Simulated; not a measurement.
# Ta2Si: what the fields show

Input

```
crystal:
  lattice:
    - [7.0803909275, 0.0, 0.0]
    - [-3.5401954637, 6.1317984119, 0.0]
    - [0.0, 0.0, 3.4039676624]
  atoms:
    - { symbol: Ta, position: [0.2622419112, 0.0, 0.0] }
    - { symbol: Ta, position: [0.7377580888, 0.7377580888, 0.0] }
    - { symbol: Ta, position: [0.0, 0.2622419112, 0.0] }
    - { symbol: Ta, position: [0.5966281028, 0.0, 0.5] }
    - { symbol: Ta, position: [0.0, 0.5966281028, 0.5] }
    - { symbol: Ta, position: [0.4033718972, 0.4033718972, 0.5] }
    - { symbol: Si, position: [0.6666666667, 0.3333333333, 0.0] }
    - { symbol: Si, position: [0.3333333333, 0.6666666667, 0.0] }
    - { symbol: Si, position: [0.0, 0.0, 0.5] }
basis:
  ecutwfc: 420
kpoints:
  mp_grid: { grid: [6, 6, 10] }
  band_path:
    path:
      - [[0.0, 0.0, 0.0], [0.5, 0.0, 0.0], [0.33333333, 0.33333333, 0.0], [0.0, 0.0, 0.0], [0.0, 0.0, 0.5], [0.5, 0.0, 0.5], [0.33333333, 0.33333333, 0.5], [0.0, 0.0, 0.5]]
      - [[0.5, 0.0, 0.5], [0.5, 0.0, 0.0]]
      - [[0.33333333, 0.33333333, 0.5], [0.33333333, 0.33333333, 0.0]]
    npoints: 14
hamiltonian:
  xc: pbe
scf:
  occupations: { method: gaussian, width: 0.1 }
  n_extra_bands: 22
output:
  forces: true
  stress: true
  eigenvalues: true
  populations: true
  dos: { projected: true, de: 0.02, nscf_kmesh: { grid: [8, 8, 12] } }
  bader: true
  write_density: true
  write_potential: true
  elf: true
  volumetric_format: npy
```

Launched as:

```sh
dft run input.yaml --threads 1 --pin off --max-ram 2560MiB --backend cpu --events-out ev --progress --plain --runs-dir out
```

Below, planes, directions and counts refer to the conventional cell (a = 7.08 Å, b = 7.08 Å, c = 3.40 Å, α = 90.00°, β = 90.00°, γ = 120.00°).

Space group P-62m; a generated structure, not necessarily the stable one.

Method: DFT PBE, scalar-relativistic, plane waves, PAW.

The density is the valence pseudo-density of a PAW calculation; it isn't the true density close to the nuclei.

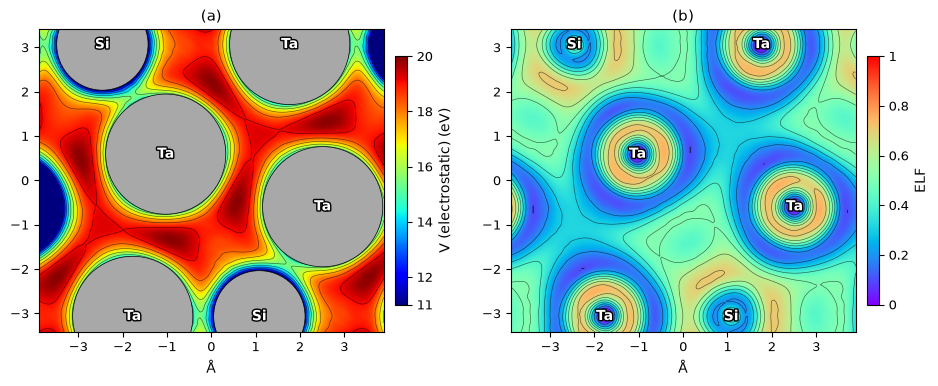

Figure 1. (a) electrostatic potential energy of an electron; (b) ELF on the (001) plane of the conventional cell. Grey discs cover the atomic cores in the potential map.

### What does the map show?

- The section cuts through Ta and Si sites.
- Ta–Si (2.86 Å): the ELF peaks at about 0.65 in the valence shell of Si, 1.0 Å from its nucleus, and is about 0.30 at the midpoint.
- The features right at Ta lie inside the PAW spheres, where the map follows smoothed inner orbitals and isn't to be read closely.
- Outside the cores the potential energy rises away from the atoms and is highest about 1.9 Å from the nearest atoms; its zero is arbitrary.

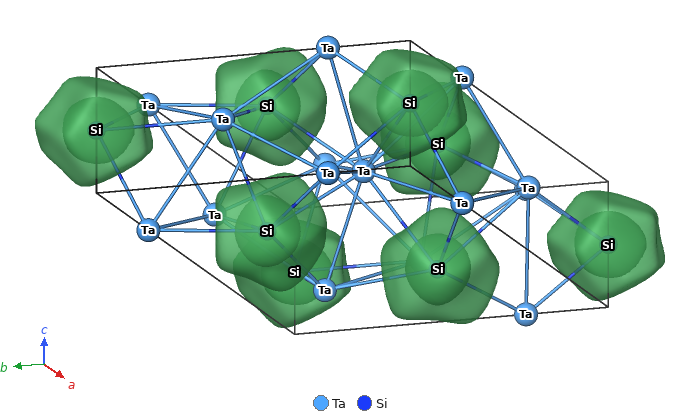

Figure 2. Isosurface of the electron localisation function at 0.6 (green), seen at an oblique angle. Core shells and regions of very low density are left out. Sticks mark near contacts.

### What do the ELF domains correspond to?

The ELF exceeds this value in three regions wrapped around Si (the valence shell of each), counted in one cell of 9 atoms. Any copies at cell faces, edges or corners count once. Along the contacts the grid gives the following. Ta–Si (2.52 Å): the ELF peaks at about 0.65 in the valence shell of Si, 0.9 Å from its nucleus, and is about 0.35 at the midpoint. Ta–Ta (2.92 Å): the ELF is about 0.40 at the midpoint.

### Does the calculation make it a metal, or give it a gap?

It has no gap at the Fermi level at this level of theory.

### How much charge does the calculation move between the atoms?

Electrons move from Ta towards Si. Bader charges: Ta +0.50 to +0.71 and Si −1.22 e.

Cost: the PBE single point behind this (9 atoms in its input) took 8.4 min (wall time) on one thread of Intel Xeon at 2.5 GHz (Skylake/Cascade Lake), with a peak memory of 0.94 GiB. The host was shared, and the program was a development build.
